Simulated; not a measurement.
System: Cs.

```
CELL_PARAMETERS angstrom
11.39978 0.00000 0.00000
0.00000 11.39978 0.00000
0.00000 0.00000 11.39978
ATOMIC_POSITIONS crystal
Cs 0.75000 0.25000 0.25000
Cs 0.25000 0.75000 0.25000
Cs 0.25000 0.25000 0.75000
Cs 0.75000 0.75000 0.75000
Cs 0.50000 0.00000 0.00000
Cs 0.00000 0.50000 0.00000
Cs 0.00000 0.00000 0.50000
Cs 0.50000 0.50000 0.50000
```

Space group Fd-3m; set up as Cs, diamond; a generated structure, not necessarily the stable one.

Level of theory: DFT, HSE06, plane waves (420 eV) with PAW, scalar-relativistic.

> What can the converged valence pseudo-density and electron localisation function tell about the bonding?

Cs–Cs (4.94 Å): the density is about 0.02 e/Å³ at the midpoint; the ELF is about 0.10 at the midpoint; no localised pair shows between them.

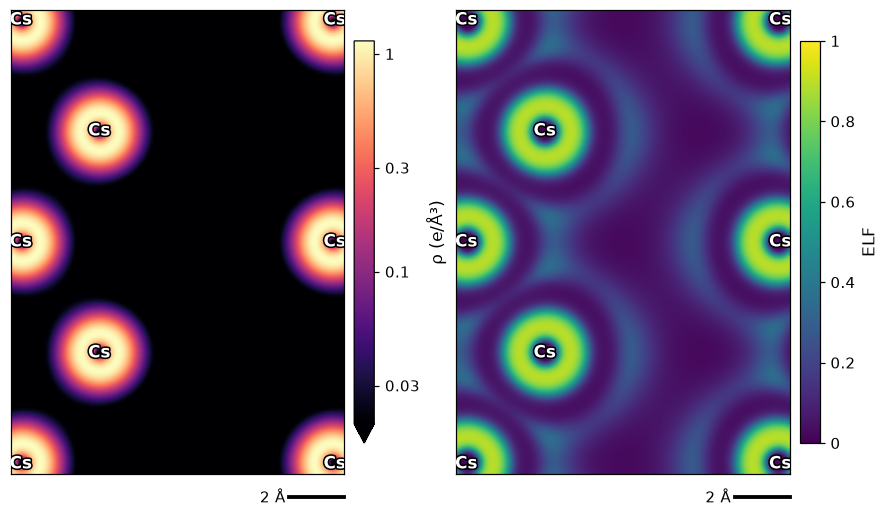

Computed valence pseudo-density and electron localisation function on the (110) plane of the conventional cell, in this order. 

The density is the valence pseudo-density of a PAW calculation; it isn't the true density close to the nuclei.

Time and hardware: the run behind this (2 atoms in its input) needed 13 s (wall time) on 4 threads of Arm Neoverse V2, with a peak memory of 1.3 GiB. The host was shared, so the time is rough. The program was a development build.
